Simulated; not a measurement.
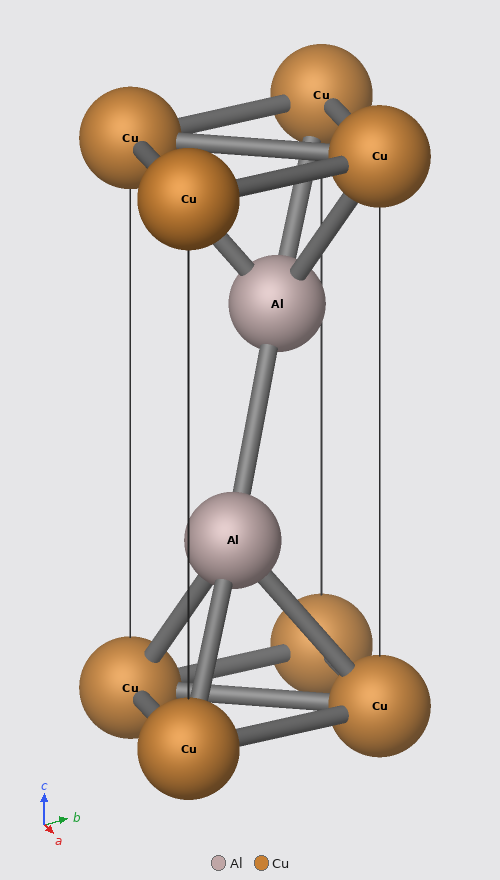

Crystal structure, ball-and-stick style, seen slightly off an axis. The parallelepiped is the conventional unit cell. Cell: a = 2.87 Å, b = 2.87 Å, c = 6.23 Å, α = 90.00°, β = 90.00°, γ = 120.00°.

Its origin is a structure type filled with these elements by a generator (whether the compound takes this form wasn't checked). Earlier steps of the study may have refined or changed the cell and positions. An electronic-structure calculation with the program was run on it.

State composition, symmetry and coordination.

Answer. The structure is one of Al₂Cu. It belongs to space group P-3m1 (No. 164) and has a primitive hexagonal lattice. The cell holds 3 atoms (2 Al, 1 Cu), Z = 1. About every Al there are nine Al and three Cu in a distorted cuboctahedral arrangement (about 2.9 Å to Al, 2.6 Å to Cu). The neighbours of Cu are six Al and six Cu in a distorted cuboctahedral arrangement (about 2.6 Å to Al, 2.9 Å to Cu). The bonds build a three-dimensional framework.

Electronic-structure method: DFT r2SCAN, scalar-relativistic, plane waves, PAW. Parameters: a 500 eV plane-wave basis, an 18×18×8 mesh of k-points, Gaussian smearing of 0.1 eV, no spin polarisation.

Metal or not?

Answer. No gap: in this calculation bands cross the Fermi level.

Predict the Bader charges.

Answer. Al +0.63 e; Cu -1.26 e.

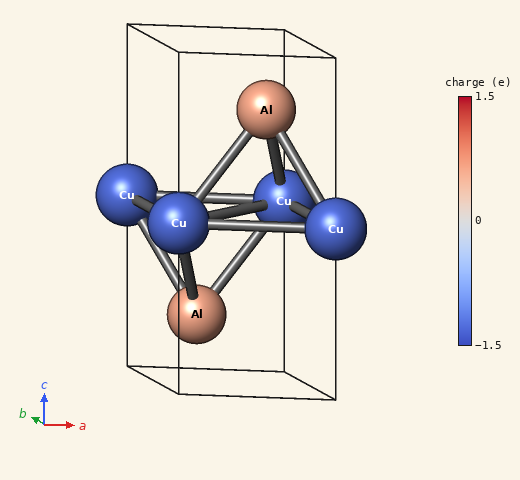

The atoms coloured by those charges. The run's cell of 3 atoms is drawn, so axes and origin can differ from the first picture.

Do the forces and the stress vanish for this geometry?

Answer. No. The largest force is 0.05 eV/Å, on Al. The pressure is -3.3 GPa, so the cell would contract.

Run time: the r2SCAN single point behind this (3 atoms in its input) took 98 s of wall time on one thread of Arm Neoverse V1, with a peak memory of 0.66 GiB. Launch command: `dft run input.yaml --threads 1 --pin off --max-ram 3072MiB --backend cpu --events-out ev --progress --plain --runs-dir out`. The host was shared, so the time is rough. The program was a development build.
